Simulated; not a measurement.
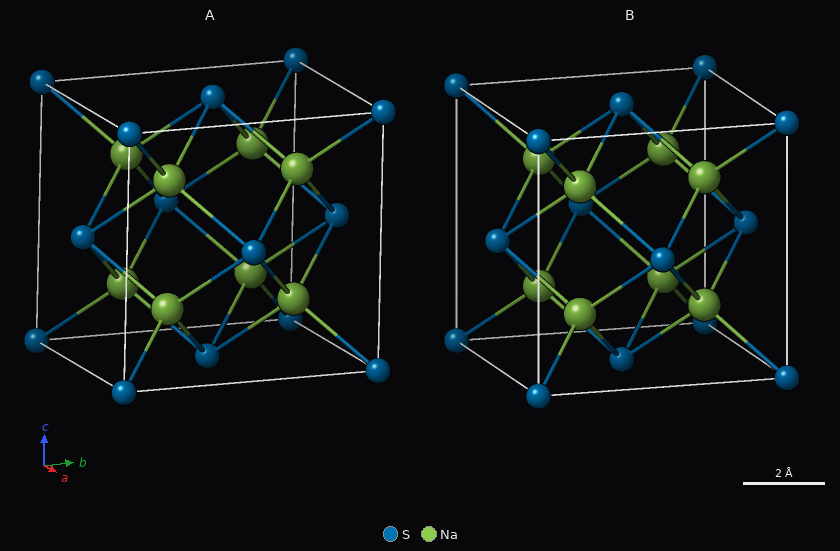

Two geometries of crystalline Na2S (built on the antifluorite type) at its r2SCAN-relaxed geometry: one is the relaxed structure, the other was perturbed away from it. Style: ball-and-stick. Shown: the conventional cell (4 times the calculation's cell), slightly off an axis. Lengths and directions refer to the drawn axes.

These are results of DFT, r2SCAN, plane waves, PAW, not measurements. Settings: plane-wave cutoff 500 eV; k-point mesh 8 × 8 × 8; occupations fixed; no spin polarisation.

### Which is the distorted one, and what does the distortion cost?

Structure A is the perturbed one. The cell is strained by +5.0 % along [1 1 1] and none across it (volume +5.0 %). The atoms were relaxed with r2SCAN under that strain, and this is a single point on that geometry. Near-neighbour distances before and after: Na–S 2.819 → 2.840 to 2.947 Å. The space group (tolerance 0.01 Å) goes from Fm-3m (No. 225) to R-3m (No. 166). The energy rises by 9.1 meV per atom. Pressure: 0.0 GPa before, −1.3 GPa after. The principal stresses (compression positive) are −2.4 GPa along [1 1 1] and −0.7 GPa across it. The forces stay under 0.01 eV/Å.

Run times: of two timed runs behind this (r2SCAN single point; inputs of 3 atoms), the shorter needed 2 s of wall time and the longer 4.1 s, on 4 threads of Arm Neoverse V1. Launch command: `dft run input.yaml --threads 4 --pin off --max-ram 4608MiB --backend cpu --events-out ev --progress --plain --runs-dir out`. The hosts were shared, and the program was a development build.
